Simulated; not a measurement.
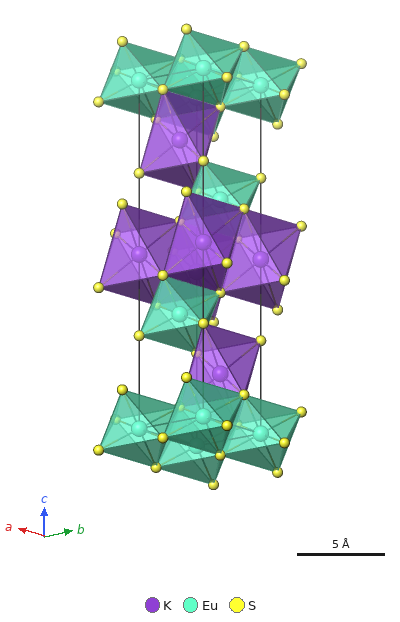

*The input geometry (polyhedral view of the cell 3 times as large as that of the calculation, set on its symmetry axes, seen at an oblique angle; polyhedra are completed across the faces of the cell). An atom can appear more than once, as a periodic image.*

Geometry relaxation of KEuS$_{2}$ (part 1 of 2)

System: KEuS$_{2}$ (R-3m, 4 atoms in the cell).
Method: DFT PBE+U, scalar-relativistic, plane waves, PAW, Ueff = 5 eV on Eu f, spin-polarised.

Input:
```yaml
crystal:
  lattice:
    - [2.0337768949, 1.1742016378, 7.3833862131]
    - [-2.0337768949, 1.1742016378, 7.3833862131]
    - [0.0, -2.3484032754, 7.3833862131]
  atoms:
    - { symbol: K, position: [0.5, 0.5, 0.5] }
    - { symbol: Eu, position: [0.0, 0.0, 0.0], spin: 6.82 }
    - { symbol: S, position: [0.2667, 0.2667, 0.2667] }
    - { symbol: S, position: [0.7333, 0.7333, 0.7333] }
basis:
  ecutwfc: 420
  ecutrho_ratio: 4
kpoints:
  mp_grid: { grid: [8, 8, 8] }
hamiltonian:
  xc: pbe
  hubbard: { sites: [{ species: Eu, l: f, u_eff: 5.0 }] }
scf:
  occupations: { method: gaussian, width: 0.05 }
  lower_state_search: "off"
output:
  forces: true
  stress: true
  eigenvalues: true
  populations: true
magnetization:
  spin_polarized: true
relax:
  f_tol: 0.02
  max_steps: 40
  cell: { stress_tol: 0.2, fix: [volume] }
checkpoint:
  read: start.run
  write: ck
  compress: false
  write_wavefunctions: false
  write_every: 100000
```

Hardware: 4 threads of AMD EPYC (Zen 5), 32 GiB of memory available, shared host.

Run as:
```bash
dft run input.yaml --threads 4 --pin off --max-ram 9216MiB --backend cpu --events-out ev --progress --plain --runs-dir out
```

What the program printed:
```
Warning: checkpoint.read: spin seed differs: saved 06418c28d2b8…, current c034e2d051d6…; the loaded state replaces the seed-built initial guess (but the starting_ns of a DFT+U solve that opens without the state's occupation matrices), so the run may converge into the producing seed's basin, or, where the symmetry group that follows from this deck's starting moments and starting_ns does not hold the saved magnetisation, lose that magnetisation at its first build. Where atoms have moved since the state was saved, this difference can also decide whether moments are moved with them. A self-consistent run of this deck without the state starts from its starting moments and, under a DFT+U term, its starting_ns
basis.fft_grid_basis auto: the FFT boxes are laid along the combinations [[1, 0, -1], [0, 1, -1], [0, 0, 1]] of the cell's own vectors, 4.068, 4.068 and 7.748 Å long. The dense box has 30×30×54 points. Along the cell's own vectors, as sized, it would have 54×54×54, 3.24 times as many. Of the 12 symmetry operations that the crystal satisfies within crystal.symmetry.tolerance (time reversal apart; of a slab, those that keep its plane) the dense box along the cell's own vectors carries 12, and the one as laid loses 8 of those. basis.fft_grid_basis: typed keeps the cell's own vectors: state it where this run's energies or levels are differenced outside the engine with another run's, or held beside a run that keeps those vectors.
K: projections on atomic orbitals take those of the free atom [Ne] 3s2 3p6 4s1, of charge +0.00 (hamiltonian.pseudopotentials.projection_atoms); the dataset's partial waves leave at most 2.3e-7 of an orbital's norm unspanned inside its sphere
Eu: projections on atomic orbitals take those of the free atom [Kr 4d10] 4f7 5s2 5p6 5d0 6s2, of charge +0.00 (hamiltonian.pseudopotentials.projection_atoms); the dataset's partial waves leave at most 1.0e-3 of an orbital's norm unspanned inside its sphere
S: projections on atomic orbitals take those of the free atom [Ne] 3s2 3p4, of charge +0.00 (hamiltonian.pseudopotentials.projection_atoms); the dataset's partial waves leave at most 1.6e-7 of an orbital's norm unspanned inside its sphere
Engine: dft, x86_64-unknown-linux-gnu
Pseudopotentials: kind: paw
Pseudopotential: K, paw, valence charge 9, recommended cutoff 420 eV (normal), K.paw
Pseudopotential: Eu, paw, valence charge 17, recommended cutoff 420 eV (normal), Eu.paw
Pseudopotential: S, paw, valence charge 6, recommended cutoff 420 eV (normal), S.paw
Functional definition: PBE
  parameter kappa = 0.804
  parameter beta = 0.06672455060314922
  exchange = pbe_x(kappa = kappa, mu = beta*pi^2/3)
  correlation = pbe_c(beta = beta)
Crystal: 4 atoms, lattice volume = 105.792 Å³
Basis set: ecut = 420 eV, 2041 PW (Γ), FFT grids on a1−a3, a2−a3, a3, exchange–correlation on 60×60×108 points (8 copies of the dense FFT grid, shifted against one another)
Bands: 27, of which v1, the nominal top of the filled ones, is band 19 counted from 1 (18 counted from 0)
Symmetry: 12 space group operations
Space group: R-3m (ITA 166), of the structure as read, at distance tolerance 4.7e-5 Å
Magnetic group: BNS 166.97 (UNI 1327), of the structure as read, at distance tolerance 4.7e-5 Å
k-points: 65 of 512
Non-local potential: K, projectors of the file, l = 0: 3, l = 1: 2, l = 2: 2
Non-local potential: Eu, projectors of the file, l = 0: 3, l = 1: 2, l = 2: 2, l = 3: 3
Non-local potential: S, projectors of the file, l = 0: 2, l = 1: 2, l = 2: 2
PAW form: soft (Blöchl's): semilocal exchange-correlation on the pseudo side does not see the compensation charge
PAW one-centre angular grid: K, 110 points (default); XC on 64 Gauss nodes
PAW one-centre angular grid: Eu, 590 points (default); XC on 64 Gauss nodes
PAW one-centre angular grid: S, 110 points (default); XC on 64 Gauss nodes
Initial density: read from a saved state, or passed on in memory by an earlier SCF of this step, an earlier step, the calling program or the single point that the run made first
Starting moments: Σ|m| = 6.82 μB on 1 of 4 sites; this step starts from the density that it was given
Initial wavefunctions: pseudopotential atomic-orbital guess
Functional: x = pbe(κ = 0.804, μ = 0.2195149727645171), c = pbe(β = 0.06672455060314922)
iter 1 solved again at ethr=1.52e-8 eV; its pass at ethr=3.10e-3 eV (dr2=5.78e-6 eV) is discarded
SCF iter   1: F=—  HF=-12113.947293 eV  |F-HF|=—  |Δ(HF+E_count)|=         —  Δρ=5.52e-6 (↑5.52e-6 ↓4.48e-7)  dr2=4.24e-8  dr2_m=7.02e-9  M=6.000 μB ∫|m|=6.659 μB  β_m=0.30  ethr=1.52e-8  ⟨swp⟩=4.7  Hψ=28990  notcnv=0
preconditioner: auto → Resta (q_TF=auto, 2.300 Å⁻¹)  ε∞=3.7  [insulator: Δε(μ)=0.067 eV  Ē_g=12.829 eV  σ=0.050 eV  W_gap=0.63  n_scr=28 (ndim 8)  ℏωp=21.1 eV  f_vac=0.050  D(μ)=1.62/eV (n_scr^D=2)  ε∞_Penn≈3.7]
spin=Collinear: Resta preconditioning applied to the charge; magnetization (m = ρ↑ − ρ↓) channel mixes plain (no charge-response kernel on spin).
SCF iter   2: F=-12113.947293 eV  HF=-12113.947293 eV  |F-HF|=1.93e-8  |Δ(HF+E_count)|=   1.04e-7  Δρ=3.78e-6 (↑3.78e-6 ↓3.11e-7)  dr2=1.73e-8  dr2_m=3.24e-9  M=6.000 μB ∫|m|=6.659 μB  ethr=1.12e-10  ⟨swp⟩=6.7  Hψ=15171  notcnv=0
SCF 1 converged in 2 iterations: F = -12113.947293 eV  dr2 = 1.73e-8
  greatest PAW one-centre occupation: 0.999 electrons in one spin orbital (limit 2), on the Eu atom at site 1 (counted from 0), in its partial waves of l = 0
relax step   1: F+E_penalty+E_count = -12113.94729262 eV  Δ(F+E_penalty+E_count) = +0.000e0 eV  max|allowed force component| = 3.415e-1 eV/Å  Δτ_max = 0.0000 Å  P = +2.791 GPa  Ω = 105.792 Å³  fix = [volume]  reactions: volume +2.791 GPa  (2 SCF iters, dr2 threshold 1.00e-7 eV, accepted)
Basis set: ecut = 420 eV, 2033 PW (Γ), FFT grids on a1−a3, a2−a3, a3, exchange–correlation on 60×60×108 points (8 copies of the dense FFT grid, shifted against one another)
Initial density: handed on by an earlier stage of this run
Initial wavefunctions: those handed on with the density
iter 1 solved again at ethr=4.36e-5 eV; its pass at ethr=3.10e-3 eV (dr2=1.66e-2 eV) is discarded
SCF iter   1: F=—  HF=-12113.977841 eV  |F-HF|=—  |Δ(HF+E_count)|=         —  Δρ=4.58e-3 (↑4.58e-3 ↓4.46e-3)  dr2=1.69e-2  dr2_m=1.83e-2  M=6.000 μB ∫|m|=6.683 μB  β_m=0.30  ethr=4.36e-5  ⟨swp⟩=1.8  Hψ=25194  notcnv=0
preconditioner: auto → Kerker (q_TF=auto, 2.300 Å⁻¹)  [metal: Δε(μ)=0.032 eV  Ē_g=12.764 eV  σ=0.050 eV  W_gap=0.35  n_scr=28 (ndim 8)  ℏωp=21.1 eV  f_vac=0.041  D(μ)=1.88/eV (n_scr^D=10)]
spin=Collinear: Kerker preconditioning applied to the charge; magnetization (m = ρ↑ − ρ↓) channel mixes plain (no charge-response kernel on spin).
SCF iter   2: F=—  HF=-12113.983106 eV  |F-HF|=—  |Δ(HF+E_count)|=   5.26e-3  Δρ=3.33e-3 (↑3.33e-3 ↓3.27e-3)  dr2=1.13e-2  dr2_m=9.63e-3  M=6.000 μB ∫|m|=6.690 μB  β_m=0.65  ethr=4.36e-5  ⟨swp⟩=1.9  Hψ=4185  notcnv=0
SCF iter   3: F=—  HF=-12113.990094 eV  |F-HF|=—  |Δ(HF+E_count)|=   6.99e-3  Δρ=3.16e-3 (↑3.16e-3 ↓2.48e-4)  dr2=1.17e-2  dr2_m=2.39e-3  M=6.000 μB ∫|m|=6.772 μB  β_m=0.82  ethr=2.97e-5  ⟨swp⟩=2.6  Hψ=7517  notcnv=0  defer=1
SCF iter   4: F=—  HF=-12113.989797 eV  |F-HF|=—  |Δ(HF+E_count)|=   2.98e-4  Δρ=1.21e-3 (↑1.21e-3 ↓2.31e-4)  dr2=2.17e-3  dr2_m=3.47e-4  M=6.000 μB ∫|m|=6.753 μB  β_m=0.91  ethr=2.97e-5  ⟨swp⟩=2.6  Hψ=5161  notcnv=0  defer=3
SCF iter   5: F=—  HF=-12113.990016 eV  |F-HF|=—  |Δ(HF+E_count)|=   2.20e-4  Δρ=1.14e-3 (↑1.14e-3 ↓9.35e-5)  dr2=1.72e-3  dr2_m=3.11e-4  M=6.000 μB ∫|m|=6.784 μB  β_m=0.87  ethr=5.70e-6  ⟨swp⟩=2.6  Hψ=7095  notcnv=0  defer=7
SCF iter   6: F=—  HF=-12113.989919 eV  |F-HF|=—  |Δ(HF+E_count)|=   9.72e-5  Δρ=3.90e-4 (↑3.90e-4 ↓4.54e-5)  dr2=1.76e-4  dr2_m=3.53e-5  M=6.000 μB ∫|m|=6.764 μB  β_m=0.94  ethr=4.53e-6  ⟨swp⟩=2.6  Hψ=5597  notcnv=0  defer=10
SCF iter   7: F=—  HF=-12113.989941 eV  |F-HF|=—  |Δ(HF+E_count)|=   2.19e-5  Δρ=4.13e-4 (↑4.13e-4 ↓2.32e-5)  dr2=2.37e-4  dr2_m=3.96e-5  M=6.000 μB ∫|m|=6.760 μB  β_m=0.97  ethr=4.64e-7  ⟨swp⟩=1.7  Hψ=4652  notcnv=0  defer=10
SCF iter   8: F=—  HF=-12113.989929 eV  |F-HF|=—  |Δ(HF+E_count)|=   1.25e-5  Δρ=8.20e-5 (↑8.20e-5 ↓9.19e-6)  dr2=1.04e-5  dr2_m=1.64e-6  M=6.000 μB ∫|m|=6.765 μB  β_m=0.84  ethr=4.64e-7  ⟨swp⟩=1.0  Hψ=3503  notcnv=0  defer=10
SCF iter   9: F=—  HF=-12113.989928 eV  |F-HF|=—  |Δ(HF+E_count)|=   4.24e-7  Δρ=3.08e-5 (↑3.08e-5 ↓4.73e-6)  dr2=1.05e-6  dr2_m=2.52e-7  M=6.000 μB ∫|m|=6.767 μB  β_m=0.92  ethr=2.73e-8  ⟨swp⟩=1.2  Hψ=3653  notcnv=0  defer=10
SCF iter  10: F=—  HF=-12113.989929 eV  |F-HF|=—  |Δ(HF+E_count)|=   3.55e-7  Δρ=3.11e-5 (↑3.11e-5 ↓1.39e-6)  dr2=1.21e-6  dr2_m=2.32e-7  M=6.000 μB ∫|m|=6.766 μB  β_m=0.96  ethr=1.05e-9  ⟨swp⟩=8.3  Hψ=18245  notcnv=0
iter 11 did not close the SCF: its close was put off until two iterations running show no level that it waits for move by more than its bar (scf_convergence_deferred on its scf_iter line)
SCF iter  11: F=-12113.989928 eV  HF=-12113.989928 eV  |F-HF|=3.33e-9  |Δ(HF+E_count)|=   4.23e-8  Δρ=1.30e-6 (↑1.30e-6 ↓6.51e-7)  dr2=2.78e-9  dr2_m=3.83e-10  M=6.000 μB ∫|m|=6.766 μB  β_m=0.98  ethr=1.05e-9  ⟨swp⟩=3.7  Hψ=14866  notcnv=0
SCF iter  12: F=-12113.989928 eV  HF=-12113.989928 eV  |F-HF|=3.60e-8  |Δ(HF+E_count)|=   7.44e-9  Δρ=6.78e-6 (↑6.78e-6 ↓3.07e-7)  dr2=5.27e-8  dr2_m=1.12e-8  M=6.000 μB ∫|m|=6.766 μB  ethr=7.31e-12  ⟨swp⟩=2.2  Hψ=13716  notcnv=0
SCF 2 converged in 12 iterations: F = -12113.989928 eV  dr2 = 5.27e-8
relax step   2: F+E_penalty+E_count = -12113.98992846 eV  Δ(F+E_penalty+E_count) = -4.264e-2 eV  max|allowed force component| = 1.437e-1 eV/Å  Δτ_max = 0.0715 Å  P = +1.845 GPa  Ω = 105.792 Å³  energy of the carried Pulay correction = +9.911e-18 eV  fix = [volume]  reactions: volume +1.845 GPa  (12 SCF iters, dr2 threshold 4.00e-7 eV, accepted)
Basis set: ecut = 420 eV, 2021 PW (Γ), FFT grids on a1−a3, a2−a3, a3, exchange–correlation on 60×60×108 points (8 copies of the dense FFT grid, shifted against one another)
iter 1 solved again at ethr=1.38e-5 eV; its pass at ethr=3.10e-3 eV (dr2=5.23e-3 eV) is discarded
SCF iter   1: F=—  HF=-12113.992054 eV  |F-HF|=—  |Δ(HF+E_count)|=         —  Δρ=2.23e-3 (↑2.23e-3 ↓1.81e-3)  dr2=5.43e-3  dr2_m=3.52e-3  M=6.000 μB ∫|m|=6.783 μB  β_m=0.30  ethr=1.38e-5  ⟨swp⟩=2.1  Hψ=25722  notcnv=0
preconditioner: auto → Kerker (q_TF=auto, 2.300 Å⁻¹)  [metal: Δε(μ)=0.028 eV  Ē_g=12.802 eV  σ=0.050 eV  W_gap=0.30  n_scr=28 (ndim 8)  ℏωp=21.1 eV  f_vac=0.041  D(μ)=1.92/eV (n_scr^D=10)]
spin=Collinear: Kerker preconditioning applied to the charge; magnetization (m = ρ↑ − ρ↓) channel mixes plain (no charge-response kernel on spin).
SCF iter   2: F=—  HF=-12113.992970 eV  |F-HF|=—  |Δ(HF+E_count)|=   9.16e-4  Δρ=1.57e-3 (↑1.57e-3 ↓1.31e-3)  dr2=1.98e-3  dr2_m=1.83e-3  M=6.000 μB ∫|m|=6.762 μB  β_m=0.38  ethr=1.38e-5  ⟨swp⟩=2.2  Hψ=4376  notcnv=0  defer=1
SCF iter   3: F=—  HF=-12113.993575 eV  |F-HF|=—  |Δ(HF+E_count)|=   6.04e-4  Δρ=1.11e-3 (↑1.11e-3 ↓8.62e-4)  dr2=2.31e-3  dr2_m=8.00e-4  M=6.000 μB ∫|m|=6.777 μB  β_m=0.42  ethr=5.22e-6  ⟨swp⟩=2.2  Hψ=5103  notcnv=0  defer=1
SCF iter   4: F=—  HF=-12113.993912 eV  |F-HF|=—  |Δ(HF+E_count)|=   3.37e-4  Δρ=2.95e-4 (↑2.95e-4 ↓1.49e-4)  dr2=4.21e-4  dr2_m=2.51e-5  M=6.000 μB ∫|m|=6.764 μB  β_m=0.75  ethr=5.22e-6  ⟨swp⟩=2.3  Hψ=5669  notcnv=0  defer=1
SCF iter   5: F=—  HF=-12113.993918 eV  |F-HF|=—  |Δ(HF+E_count)|=   6.02e-6  Δρ=6.61e-4 (↑6.61e-4 ↓8.09e-5)  dr2=5.27e-4  dr2_m=1.02e-4  M=6.000 μB ∫|m|=6.751 μB  β_m=0.85  ethr=1.11e-6  ⟨swp⟩=2.1  Hψ=5505  notcnv=0  defer=1
SCF iter   6: F=—  HF=-12113.993891 eV  |F-HF|=—  |Δ(HF+E_count)|=   2.68e-5  Δρ=1.31e-4 (↑1.31e-4 ↓2.81e-5)  dr2=2.61e-5  dr2_m=4.26e-6  M=6.000 μB ∫|m|=6.755 μB  β_m=0.86  ethr=1.11e-6  ⟨swp⟩=2.2  Hψ=5791  notcnv=0  defer=1
SCF iter   7: F=—  HF=-12113.993892 eV  |F-HF|=—  |Δ(HF+E_count)|=   1.14e-6  Δρ=5.95e-5 (↑5.95e-5 ↓1.32e-5)  dr2=6.12e-6  dr2_m=6.98e-7  M=6.000 μB ∫|m|=6.758 μB  β_m=0.93  ethr=6.87e-8  ⟨swp⟩=1.6  Hψ=4685  notcnv=0  defer=2
SCF iter   8: F=—  HF=-12113.993893 eV  |F-HF|=—  |Δ(HF+E_count)|=   4.83e-7  Δρ=2.79e-5 (↑2.79e-5 ↓4.18e-6)  dr2=1.24e-6  dr2_m=1.94e-7  M=6.000 μB ∫|m|=6.758 μB  β_m=0.92  ethr=1.61e-8  ⟨swp⟩=1.0  Hψ=3508  notcnv=0  defer=2
SCF iter   9: F=-12113.993893 eV  HF=-12113.993893 eV  |F-HF|=5.81e-9  |Δ(HF+E_count)|=   2.86e-8  Δρ=4.56e-6 (↑4.56e-6 ↓1.97e-6)  dr2=4.88e-8  dr2_m=5.96e-9  M=6.000 μB ∫|m|=6.757 μB  ethr=1.05e-9  ⟨swp⟩=7.3  Hψ=16661  notcnv=0
SCF 3 converged in 9 iterations: F = -12113.993893 eV  dr2 = 4.88e-8
relax step   3: F+E_penalty+E_count = -12113.99389285 eV  Δ(F+E_penalty+E_count) = -3.964e-3 eV  max|allowed force component| = 3.277e-2 eV/Å  Δτ_max = 0.0263 Å  P = +2.080 GPa  Ω = 105.792 Å³  energy of the carried Pulay correction = +1.586e-16 eV  fix = [volume]  reactions: volume +2.080 GPa  (9 SCF iters, dr2 threshold 4.00e-7 eV, accepted)
Basis set: ecut = 420 eV, 2027 PW (Γ), FFT grids on a1−a3, a2−a3, a3, exchange–correlation on 60×60×108 points (8 copies of the dense FFT grid, shifted against one another)
iter 1 solved again at ethr=1.35e-6 eV; its pass at ethr=3.10e-3 eV (dr2=5.13e-4 eV) is discarded
SCF iter   1: F=—  HF=-12113.994189 eV  |F-HF|=—  |Δ(HF+E_count)|=         —  Δρ=7.56e-4 (↑7.56e-4 ↓5.79e-4)  dr2=4.56e-4  dr2_m=3.78e-4  M=6.000 μB ∫|m|=6.750 μB  β_m=0.30  ethr=1.35e-6  ⟨swp⟩=3.0  Hψ=23161  notcnv=0
preconditioner: auto → Kerker (q_TF=auto, 2.300 Å⁻¹)  [metal: Δε(μ)=0.039 eV  Ē_g=12.813 eV  σ=0.050 eV  W_gap=0.41  n_scr=28 (ndim 8)  ℏωp=21.1 eV  f_vac=0.042  D(μ)=1.79/eV (n_scr^D=2)]
spin=Collinear: Kerker preconditioning applied to the charge; magnetization (m = ρ↑ − ρ↓) channel mixes plain (no charge-response kernel on spin).
SCF iter   2: F=—  HF=-12113.994293 eV  |F-HF|=—  |Δ(HF+E_count)|=   1.04e-4  Δρ=4.84e-4 (↑4.84e-4 ↓4.22e-4)  dr2=9.31e-5  dr2_m=1.86e-4  M=6.000 μB ∫|m|=6.757 μB  β_m=0.35  ethr=1.20e-6  ⟨swp⟩=2.0  Hψ=4721  notcnv=0
SCF iter   3: F=—  HF=-12113.994359 eV  |F-HF|=—  |Δ(HF+E_count)|=   6.63e-5  Δρ=3.86e-4 (↑3.86e-4 ↓2.92e-4)  dr2=1.74e-4  dr2_m=9.52e-5  M=6.000 μB ∫|m|=6.751 μB  β_m=0.34  ethr=2.45e-7  ⟨swp⟩=2.0  Hψ=6034  notcnv=0
SCF iter   4: F=—  HF=-12113.994412 eV  |F-HF|=—  |Δ(HF+E_count)|=   5.27e-5  Δρ=7.81e-5 (↑7.81e-5 ↓6.44e-5)  dr2=3.07e-5  dr2_m=3.56e-6  M=6.000 μB ∫|m|=6.753 μB  β_m=0.72  ethr=2.45e-7  ⟨swp⟩=2.1  Hψ=5707  notcnv=0
SCF iter   5: F=—  HF=-12113.994412 eV  |F-HF|=—  |Δ(HF+E_count)|=   3.73e-7  Δρ=1.02e-4 (↑1.02e-4 ↓1.21e-5)  dr2=1.22e-5  dr2_m=2.48e-6  M=6.000 μB ∫|m|=6.755 μB  β_m=0.86  ethr=8.09e-8  ⟨swp⟩=2.0  Hψ=4730  notcnv=0
SCF iter   6: F=—  HF=-12113.994414 eV  |F-HF|=—  |Δ(HF+E_count)|=   2.12e-6  Δρ=1.59e-4 (↑1.59e-4 ↓5.99e-6)  dr2=3.05e-5  dr2_m=5.96e-6  M=6.000 μB ∫|m|=6.757 μB  β_m=0.93  ethr=3.21e-8  ⟨swp⟩=1.0  Hψ=3510  notcnv=0  recentre
SCF iter   7: F=—  HF=-12113.994412 eV  |F-HF|=—  |Δ(HF+E_count)|=   1.96e-6  Δρ=2.06e-5 (↑2.06e-5 ↓2.95e-6)  dr2=5.91e-7  dr2_m=9.53e-8  M=6.000 μB ∫|m|=6.755 μB  β_m=0.97  ethr=3.21e-8  ⟨swp⟩=2.3  Hψ=5804  notcnv=0
SCF iter   8: F=-12113.994412 eV  HF=-12113.994412 eV  |F-HF|=3.37e-8  |Δ(HF+E_count)|=   7.70e-9  Δρ=5.83e-6 (↑5.83e-6 ↓1.24e-6)  dr2=6.44e-8  dr2_m=7.47e-9  M=6.000 μB ∫|m|=6.755 μB  ethr=1.77e-10  ⟨swp⟩=6.0  Hψ=17806  notcnv=0
SCF 4 converged in 8 iterations: F = -12113.994412 eV  dr2 = 6.44e-8
```

The PBE+U fixed-volume relaxation behind this (4 atoms in its input) took 12 s of wall time on 4 threads of AMD EPYC 9R45 (Zen 5). The machine was shared, so the time is rough. The program was a development build.
